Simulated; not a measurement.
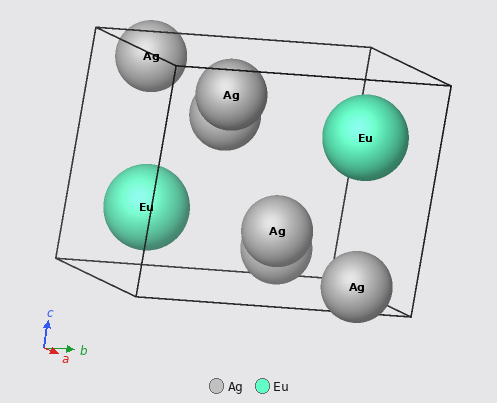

The crystal in a spheres-only representation, seen slightly off an axis. Lines trace the edges of the cell (the run's own, in a reduced setting).

```xyz
6
Lattice="-4.7852 0.0086 0.0077 -2.3792 -3.7556 -4.0497 -2.3925 -3.7766 4.0767" Properties=species:S:1:pos:R:3 pbc="T T T"
Ag   -2.3485   -3.3401   -2.6402
Ag   -4.7289   -4.1822    1.4160
Ag   -7.2031   -4.2157    2.6758
Ag   -4.7615   -3.2520   -1.3569
Eu   -2.4554   -1.8637    0.3039
Eu   -7.2475   -5.7116   -0.3090
```

Calculation details: DFT, PAW plane waves, PBEsol; a kinetic-energy cutoff of 420 eV, k-points about 0.38 Å⁻¹ apart, Methfessel-Paxton smearing of 0.23 eV, collinear spins.

Where do the moments sit, and how are they aligned?

In the lowest state found: ferromagnetic (within this cell). Site moments: 2 Eu +6.8 μB. The net spin moment of the whole cell is 14.1 μB, including what lies between the atoms and on sites without an arrow.

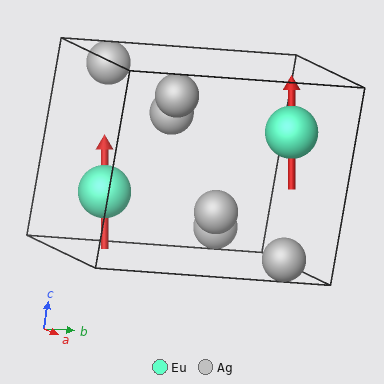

Arrows are the site magnetic moments above 0.25 μB; longer means larger, and red and blue are up and down (without spin-orbit coupling the axis itself is arbitrary).

Where the cell comes from: a known structure type with the cell strained and the atoms shaken on purpose. No relaxation was applied. It was run through an electronic-structure code as a DFT input.

The run behind this (6 atoms in its input) took 2.1 min of wall time on one thread of Arm Neoverse V2. Launch command: `dft run input.yaml --threads 1 --pin off --max-ram 2560MiB --backend cpu --events-out ev --progress --plain --runs-dir out`. The host was shared with other jobs. The program was a development build.
